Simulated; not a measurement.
**Mending a single-point calculation on LaRu2Si2**

System: LaRu2Si2 (I4/mmm, 5 atoms in the cell).
Method of run A: DFT, r2SCAN, plane waves, PAW, Ueff = 4 eV on La g.

The structure is a generated one, with these elements put on the sites of a known structure type; it need not be a known phase. Text and figures count atoms from 1; the logs count them from 0 in places.

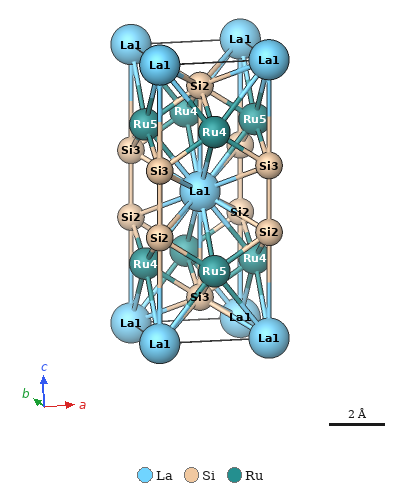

The structure as given in the input (ball-and-stick view of the cell 2 times as large as that of the calculation, set on its symmetry axes, seen slightly off an axis; atoms are numbered from 1 in the order of the input).

The input, run A:
```yaml
crystal:
  lattice:
    - [0.0, 4.160467, 0.0]
    - [4.160467, 0.0, 0.0]
    - [2.080233, 2.080233, -5.218704]
  atoms:
    - { symbol: La, position: [0.0, 0.0, 0.0] }
    - { symbol: Si, position: [0.38, 0.38, 0.24] }
    - { symbol: Si, position: [0.62, 0.62, 0.76] }
    - { symbol: Ru, position: [0.75, 0.25, 0.5] }
    - { symbol: Ru, position: [0.25, 0.75, 0.5] }
  symmetry: { tolerance: 0.0003 }
kpoints:
  mp_grid: { grid: [5, 5, 5], shift: [0, 0, 0] }
magnetization:
  spin_polarized: false
scf:
  occupations: { method: fermi_dirac }
  max_iter: 50
hamiltonian:
  pseudopotentials: { kind: paw }
  xc: r2scan
  hubbard: { sites: [{ species: La, l: g, u_eff: 4.0 }] }
basis:
  ecutwfc: 500
output:
  forces: true
  stress: true
  eigenvalues: true
```

Command:
```bash
dft run input.yaml --threads 1 --pin off --max-ram 2560MiB --backend cpu --events-out ev --progress --plain --runs-dir out
```

Hardware: 1 thread of Intel Xeon (Granite Rapids), 64 GiB of memory available, shared host.

Output (run A):
```
Error: YAML parse error: error: line 23 column 12: hamiltonian.hubbard: unknown variant `g`, expected one of `s`, `p`, `d`, `f`
  --> <input>:23:12
   |
21 |   pseudopotentials: { kind: paw }
22 |   xc: r2scan
23 |   hubbard: { sites: [{ species: La, l: g, u_eff: 4.0 }] }
   |            ^ hamiltonian.hubbard: unknown variant `g`, expected one of `s`, `p`, `d`, `f`
24 | basis:
25 |   ecutwfc: 500
   |
```

What went wrong, and how is the input to be mended?

A setting was made wrong on purpose: a U on a shell that isn't there (`hamiltonian.hubbard`). The program refused the input: “YAML parse error: error: line 23 column 12: hamiltonian.hubbard: unknown variant `g`, expected one of `s`, `p`, `d`, `f` --> <input>:23:12 | 21 | pseudopotentials: { kind: paw } 22 | xc: r2scan 23 | hubbard: { sites: [{ species: La, l: g, u_eff: 4.0 }] } | ^ hamiltonian.hubbard: unknown variant `g`, expected one of …”

A run of the same system that converges differs from this input as follows (lines with − go, lines with + come):
```diff
-  max_iter: 50
-  hubbard: { sites: [{ species: La, l: g, u_eff: 4.0 }] }
```

Output, shortened to warnings, some set-up lines, iterations and results (run B):
```
Basis set: ecut = 500 eV, 2299 PW (Γ), exchange–correlation on 128×128×180 points (64 copies of the dense FFT grid, shifted against one another)
Symmetry: 16 space group operations
k-points: 18 of 125
Initial density: superposition of atomic densities (neutral atoms: chi_scale 0, normalization atom), corrected by the library's trained network
[...]
SCF iter   1: F=—  HF=-19328.271081 eV  |F-HF|=—  |Δ(HF+E_count)|=         —  Δρ=1.03e-2  dr2=2.59e-1  dr2_τ=3.33e-2  ethr=1.77e-3  ⟨swp⟩=5.7  Hψ=2215  notcnv=0
SCF iter   2: F=—  HF=-19328.330860 eV  |F-HF|=—  |Δ(HF+E_count)|=   5.98e-2  Δρ=5.80e-3  dr2=4.49e-2  dr2_τ=4.83e-3  ethr=5.07e-4  ⟨swp⟩=3.8  Hψ=1120  notcnv=0
SCF iter   3: F=—  HF=-19328.327430 eV  |F-HF|=—  |Δ(HF+E_count)|=   3.43e-3  Δρ=2.46e-3  dr2=1.93e-2  dr2_τ=7.67e-4  ethr=8.80e-5  ⟨swp⟩=3.5  Hψ=990  notcnv=0
SCF iter   4: F=—  HF=-19328.325442 eV  |F-HF|=—  |Δ(HF+E_count)|=   1.99e-3  Δρ=8.92e-4  dr2=5.91e-4  dr2_τ=3.97e-5  ethr=3.79e-5  ⟨swp⟩=2.8  Hψ=871  notcnv=0
SCF iter   5: F=—  HF=-19328.325555 eV  |F-HF|=—  |Δ(HF+E_count)|=   1.13e-4  Δρ=3.96e-4  dr2=4.95e-4  dr2_τ=1.28e-5  ethr=1.16e-6  ⟨swp⟩=2.1  Hψ=990  notcnv=0
SCF iter   6: F=—  HF=-19328.325525 eV  |F-HF|=—  |Δ(HF+E_count)|=   2.93e-5  Δρ=6.61e-5  dr2=4.77e-6  dr2_τ=4.54e-7  ethr=9.71e-7  ⟨swp⟩=2.3  Hψ=784  notcnv=0
SCF iter   7: F=—  HF=-19328.325532 eV  |F-HF|=—  |Δ(HF+E_count)|=   6.28e-6  Δρ=2.54e-5  dr2=1.20e-6  dr2_τ=2.30e-8  ethr=9.35e-9  ⟨swp⟩=2.0  Hψ=945  notcnv=0
SCF iter   8: F=—  HF=-19328.325532 eV  |F-HF|=—  |Δ(HF+E_count)|=   1.85e-7  Δρ=8.91e-6  dr2=1.86e-7  dr2_τ=2.86e-9  ethr=2.36e-9  ⟨swp⟩=2.2  Hψ=831  notcnv=0
SCF iter   9: F=-19328.325532 eV  HF=-19328.325532 eV  |F-HF|=1.27e-8  |Δ(HF+E_count)|=   5.52e-9  Δρ=2.63e-6  dr2=1.82e-8  dr2_τ=3.31e-10  ethr=1.96e-10  ⟨swp⟩=7.0  Hψ=2396  …
SCF 1 converged in 9 iterations: F = -19328.325532 eV  dr2 = 1.82e-8
SCF converged after 9 iterations
Free energy (F): -19328.325532 eV
Harris-Foulkes:  -19328.325532 eV  (|F-HF|=1.27e-8)
Internal energy: -19328.206777 eV  (E = F + TS)
E sigma→0 (E₀):  -19328.266155 eV
Entropy (-TS):   -0.118754 eV (-23.751 meV/atom)
Fermi energy:    14.394033 eV
--- Per-component energies (eV) ---
  E_band       = -338.614926
  E_kinetic    = 1305.004944
  E_local      = -4542.198861  (includes V_loc(G=0)·N_el)
  E_nonlocal   = 830.302084
  E_hartree    = 1670.355023
  E_xc         = -605.120132
  E_vxc        = -796.131601  (∫ρ·V_xc dr)
  E_paw        = -13435.460045  (= ΣΔE_a)
  E_vpaw       = -526.331937  (= ΣTr[D̂ρ^β])
  E_aug_tail   = 0.000164  (compensation charges beyond the density's cutoff)
  E_vtau       = 50.023736  (kinetic-family band-sum trace: ∫τ·v_τ [+ j·A + Jᵃ·Aᵃ] dr)
  E_ewald      = -4550.383689
  E_core_change = -0.706265  (= ΣΔE_core)
  E_smearing   = -0.118754  (= −TS)
  E_closure    = 0.000000  (closes the sum)
  Σ components = -19328.325532   (vs F -19328.325532, Δ=0.00e0)
--- Forces (eV/Å), atoms counted from 1 ---
  atom   1  La    -0.00000000     0.00000000     0.00000000
  atom   2  Si    -0.00000012    -0.00000012    -2.42740824
  atom   3  Si     0.00000012     0.00000012     2.42740824
  atom   4  Ru     0.00000000    -0.00000000    -0.00000000
  atom   5  Ru    -0.00000000     0.00000000     0.00000000
  max |Σ_I F_I| component: 2.78e-17 eV/Å
--- Stress (GPa, compression-positive) ---
       -3.330525      -0.000000      -0.000000
       -0.000000      -3.330525      -0.000000
       -0.000000      -0.000000     -11.208691
  P = ⅓ Tr σ = -5.9566 GPa (-59.566 kbar)
```

The two runs side by side:

| quantity | run A | run B |
| --- | --- | --- |
| outcome | refused | converged |
| free energy per atom (eV) | – | −3865.6651 |
| pressure (GPa) | – | −5.96 |
| volume per atom (Å³) | – | 18.07 |
| largest force (eV/Å) | – | 2.427 |
| SCF iterations | – | 9 |
| irreducible k-points | – | 18 |
| plane waves at Γ | – | 2299 |
